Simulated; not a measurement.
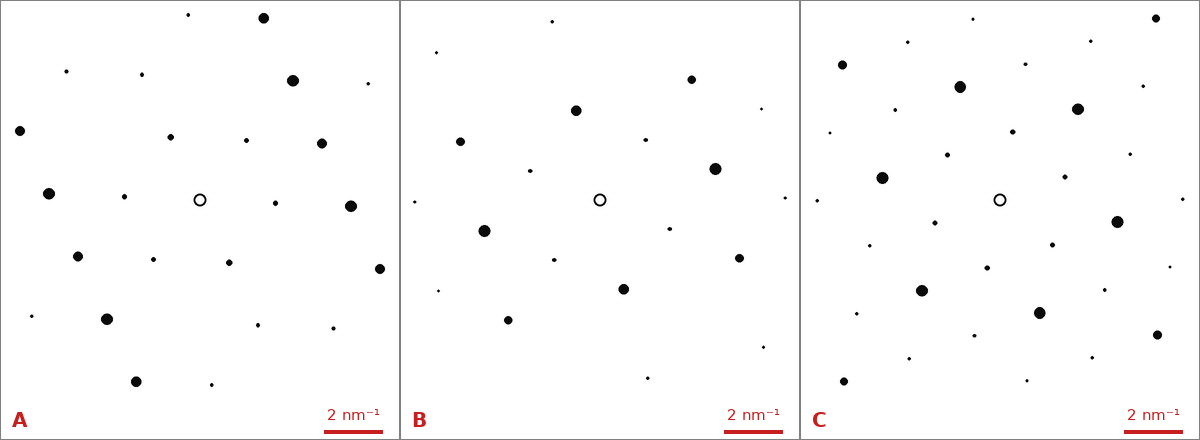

The patterns are kinematic simulations for 200 kV electrons (no multiple scattering; isotropic B = 0.5 Å²).

All three come from BaAgSb, space group P6_3/mmc (No. 194), a = 4.775 Å, c = 9.354 Å (hexagonal axes). Structure: the geometry relaxed (final pressure about 12 GPa) with DFT, PAW plane waves, pbesol; the starting structure was generated, so it need not be a known form of this composition.

```
Ag Ba Sb
1.0
     4.77456    0.00000    0.00000
    -2.38728    4.13489    0.00000
     0.00000    0.00000    9.35395
Ag Ba Sb
2 2 2
Cartesian
  0.0000 0.0000 0.0000
  0.0000 0.0000 4.6770
  0.0000 2.7566 2.3385
  2.3873 1.3783 7.0155
  0.0000 2.7566 7.0155
  2.3873 1.3783 2.3385
```

**Assign the zone axes [001], [101], [211] to A, B and C.**

A is [101]: centred rectangular net of 0 1 0 at d = 4.13 Å and 1 0 -1 at d = 3.78 Å, at 62.8°. B is [211]: centred rectangular net of 0 1 -1 (weak) at d = 3.78 Å and -1 1 1 (weak) at d = 3.78 Å, at 75.2°. C is [001]: hexagonal net of 1 -1 0 at d = 4.13 Å and 1 0 0 at d = 4.13 Å, at 60.0°.

Timing: the run behind this (6 atoms in its input) took 41 s of wall time on 2 threads (processor not recorded). The command was `dft run input.yaml --threads 2 --pin off --max-ram 2560MiB --backend cpu --events-out ev --progress --plain --runs-dir out`. The program was a development build.
